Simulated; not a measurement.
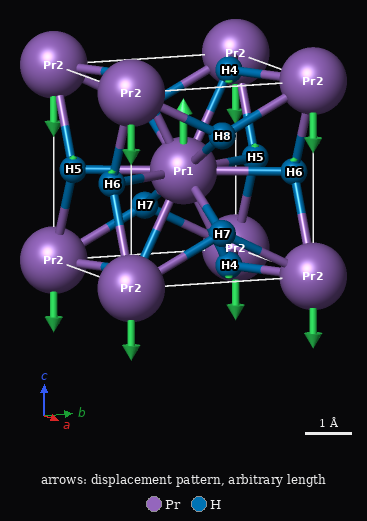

The lowest optical mode of crystalline PrH3 (a generated structure), space group Pm-3n (No. 223), at the zone centre. Displacements are drawn as green arrows; their common scale and sign are arbitrary. Style: ball-and-stick. Shown: the cell of the calculation, slightly off an axis.

Theory: DFT PBE, scalar-relativistic, plane waves, PAW; 4f electrons in the core of a trivalent norm-conserving potential.

The input:
```yaml
crystal:
  lattice:
    - [4.3742367088, 0.0, 0.0]
    - [0.0, 4.3742367088, 0.0]
    - [0.0, 0.0, 4.3742367088]
  atoms:
    - { symbol: Pr, position: [0.5, 0.5, 0.5] }
    - { symbol: Pr, position: [0.0, 0.0, 0.0] }
    - { symbol: H, position: [0.5, 0.25, 0.0] }
    - { symbol: H, position: [0.5, 0.75, 0.0] }
    - { symbol: H, position: [0.25, 0.0, 0.5] }
    - { symbol: H, position: [0.75, 0.0, 0.5] }
    - { symbol: H, position: [0.0, 0.5, 0.25] }
    - { symbol: H, position: [0.0, 0.5, 0.75] }
basis:
  ecutwfc: 660
kpoints:
  mp_grid: { grid: [8, 8, 8] }
hamiltonian:
  xc: pbe
  pseudopotentials:
    kind: paw
    paw: { Pr: "pseudopotentials/pbe/nc/lanthanide_3plus/Pr.nc.paw" }
scf:
  occupations: { method: gaussian, width: 0.01 }
output:
  eigenvalues: true
phonons:
  method: dfpt
  eigenvectors: true
  qmesh: [2, 2, 2]
  temperatures: { t_max: 1000, t_step: 100 }
  qpath:
    path:
      - [[0.0, 0.0, 0.0], [0.0, 0.5, 0.0], [0.5, 0.5, 0.0], [0.0, 0.0, 0.0], [0.5, 0.5, 0.5], [0.0, 0.5, 0.0]]
      - [[0.5, 0.5, 0.5], [0.5, 0.5, 0.0]]
    npoints: 8
```

Run as
```bash
dft run input.yaml --threads 1 --pin off --max-ram 2560MiB --backend cpu --events-out ev --progress --plain --runs-dir out
```

Frequencies are those without the non-analytic (LO–TO) term.

Question: Is the structure stable against all modes at this point?

Answer: Yes: this softest mode has a real frequency, and so have all others here. That speaks for this wave vector alone: the rest of the zone isn't judged here. This is the T₂u mode (triply degenerate; one member of the set is drawn) at 16.9 meV, the lowest optical level, silent by symmetry (neither infrared- nor Raman-active). All motion is along c; atoms of one kind move against one another, with no net shift of any sublattice; it stretches short H–Pr bonds (2.45 Å).

Cost: the PBE phonon run behind this took 19 min on one thread of Intel Xeon at 2.7 GHz, with a peak memory of 2.1 GiB. The host was shared, so the time is rough. The program was a development build.
